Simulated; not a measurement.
# Mo$_{2}$WS$_{6}$: what the fields show

```cif
data_structure
_symmetry_space_group_name_H-M 'P 1'
_symmetry_Int_Tables_number 1
_cell_length_a 8.5676
_cell_length_b 8.5676
_cell_length_c 8.5676
_cell_angle_alpha 90.000
_cell_angle_beta 90.000
_cell_angle_gamma 90.000
_cell_volume 628.89
loop_
_atom_site_label
_atom_site_type_symbol
_atom_site_fract_x
_atom_site_fract_y
_atom_site_fract_z
_atom_site_occupancy
Mo1 Mo 0.25000 0.25000 0.25000 1
Mo2 Mo 0.75000 0.75000 0.25000 1
Mo3 Mo 0.75000 0.25000 0.75000 1
Mo4 Mo 0.25000 0.75000 0.75000 1
Mo5 Mo 0.75000 0.25000 0.25000 1
Mo6 Mo 0.25000 0.75000 0.25000 1
Mo7 Mo 0.25000 0.25000 0.75000 1
Mo8 Mo 0.75000 0.75000 0.75000 1
W1 W 0.50000 0.00000 0.00000 1
W2 W 0.00000 0.50000 0.00000 1
W3 W 0.00000 0.00000 0.50000 1
W4 W 0.50000 0.50000 0.50000 1
S1 S 0.00000 0.23279 0.00000 1
S2 S 0.50000 0.73279 0.00000 1
S3 S 0.50000 0.23279 0.50000 1
S4 S 0.00000 0.73279 0.50000 1
S5 S 0.50000 0.00000 0.26721 1
S6 S 0.00000 0.50000 0.26721 1
S7 S 0.00000 0.00000 0.76721 1
S8 S 0.50000 0.50000 0.76721 1
S9 S 0.00000 0.00000 0.23279 1
S10 S 0.50000 0.50000 0.23279 1
S11 S 0.50000 0.00000 0.73279 1
S12 S 0.00000 0.50000 0.73279 1
S13 S 0.50000 0.26721 0.00000 1
S14 S 0.00000 0.76721 0.00000 1
S15 S 0.00000 0.26721 0.50000 1
S16 S 0.50000 0.76721 0.50000 1
S17 S 0.23279 0.00000 0.00000 1
S18 S 0.73279 0.50000 0.00000 1
S19 S 0.73279 0.00000 0.50000 1
S20 S 0.23279 0.50000 0.50000 1
S21 S 0.76721 0.00000 0.00000 1
S22 S 0.26721 0.50000 0.00000 1
S23 S 0.26721 0.00000 0.50000 1
S24 S 0.76721 0.50000 0.50000 1
```

Space group Fm-3m; a structure from a database of computed crystals, not necessarily the ambient phase; started from the Cs2NiF6-225 prototype, which need not be the ambient phase; computed without spin polarisation.

Computed with DFT, r2SCAN+rVV10, plane waves, PAW.

Core electrons are frozen (PAW), and the valence fields are smoothed inside the atomic spheres.

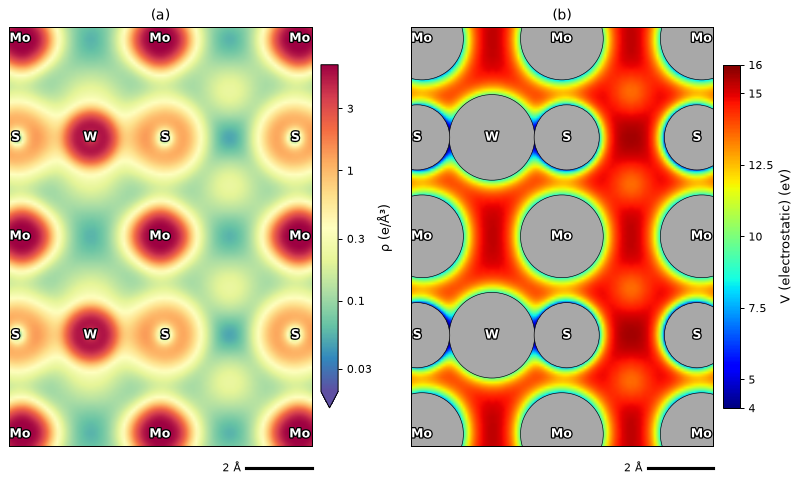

Figure 1. (a) valence charge density (pseudo); (b) electrostatic potential energy of an electron on the (110) plane of the conventional cell. Grey discs cover the atomic cores in the potential map.

> What does the map show?

- Atoms in the plane: Mo, W and S.
- W–S (2.29 Å): the density is about 0.78 e/Å³ at the midpoint.
- Mo–S (3.03 Å): ρ at the midpoint is about 0.18 e/Å³.
- Between the atoms the lowest density in this plane is 0.05 e/Å³.
- Outside the cores the potential energy rises away from the atoms and is highest about 2.0 Å from the nearest atoms; its zero is arbitrary.

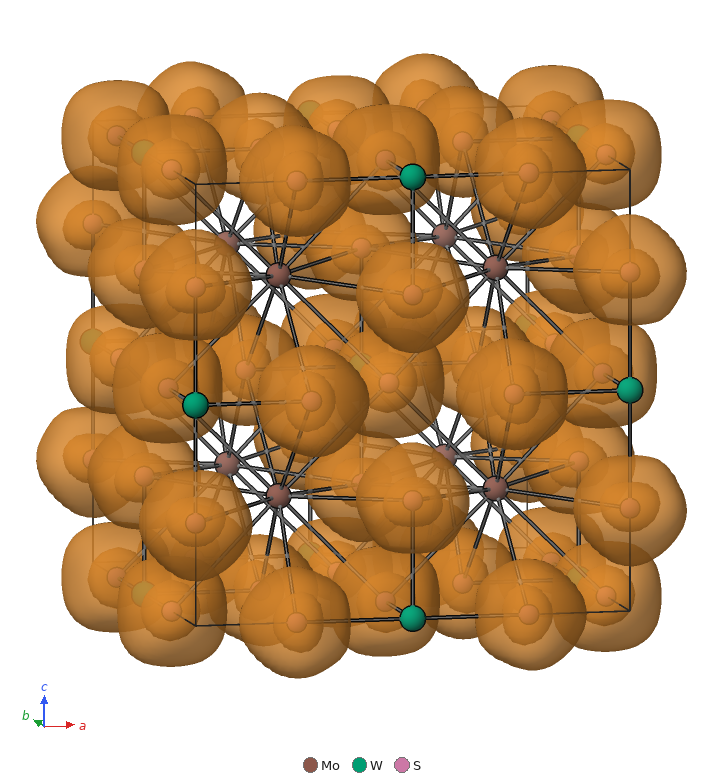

Figure 2. Isosurface of the electron localisation function at 0.7 (orange), seen slightly off an axis. Only the valence region is drawn (cores and ρ < 0.01 e/Å³ removed). Sticks mark near contacts.

> Identify the bonds, lone pairs and shells in this picture.

The ELF exceeds this value in 24 regions wrapped around S (the valence shell of each), counted in one cell of 36 atoms. Any copies at cell faces, edges or corners count once. Profiles from the grid: W–S (2.29 Å): the ELF peaks at about 0.85 in the valence shell of S, 0.8 Å from its nucleus, and is about 0.45 at the midpoint. Mo–S (3.03 Å): the ELF peaks at about 0.85 in the valence shell of S, 0.8 Å from its nucleus, and drops to about 0.15 between the two atoms.

Run time: the r2SCAN+rVV10 single point behind this (9 atoms in its input) took 37 s on 4 threads of Intel Xeon at 2.5 GHz (Skylake/Cascade Lake), with a peak memory of 1.2 GiB. Command: `dft run input.yaml --threads 4 --pin off --max-ram 4608MiB --backend cpu --events-out ev --progress --plain --runs-dir out`. The host was shared with other jobs. The program was a development build.
